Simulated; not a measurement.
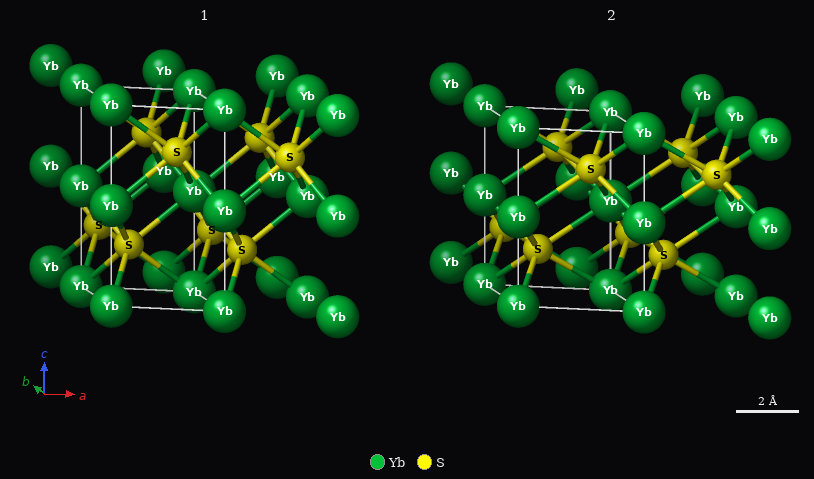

Two geometries of a crystal of YbS (built on the NiAs type), drawn at one scale. One is the start of a relaxation, the other its converged end. The picture is a ball-and-stick view of the cell of the calculation, repeated 2 × 2 × 1 with one cell outlined, seen slightly off an axis.

Method: DFT PBEsol, scalar-relativistic, plane waves, PAW. Set-up: plane-wave cutoff 420 eV; k-point mesh 8 × 8 × 6; occupations gaussian; smearing width 0.05 eV; no spin polarisation; cell and atoms relaxed; force threshold 0.01 eV/Å; at most 60 steps.

**Which one is relaxed?**

Structure 1 is the relaxed one. After 5 accepted moves (7 points after the start) the energy has fallen by 1.027 eV per cell of the calculation. All forces vanish by symmetry, so only the cell relaxes. The pressure goes from −3.73 to 0.00 GPa. At 2 points the geometry stayed and the basis and grid were re-selected for the new cell (energy shift of 0.2 meV per cell of the calculation at most each time). No atom moves by more than 0.005 Å relative to the cell. The volume changes by −8.6 %, with a = b 4.256 → 3.833 Å (−9.9 %), c 5.932 → 6.684 Å (+12.7 %). Among the contacts that change: Yb–Yb 2.966 → 3.342 Å, S–Yb 2.870 → 2.773 Å. Bond angles that change, for instance: Yb–S–Yb 62.2° → 74.1°, S–Yb–S 95.7° → 87.4°, Yb–S–Yb 95.7° → 87.4°. The space group stays P6_3/mmc (No. 194).

Limits of the set-up: 4f states are treated without a Hubbard U.

Run time: the PBEsol cell relaxation behind this (4 atoms in its input) took 40 s of wall time on 4 threads (processor not recorded). The program was a development build.
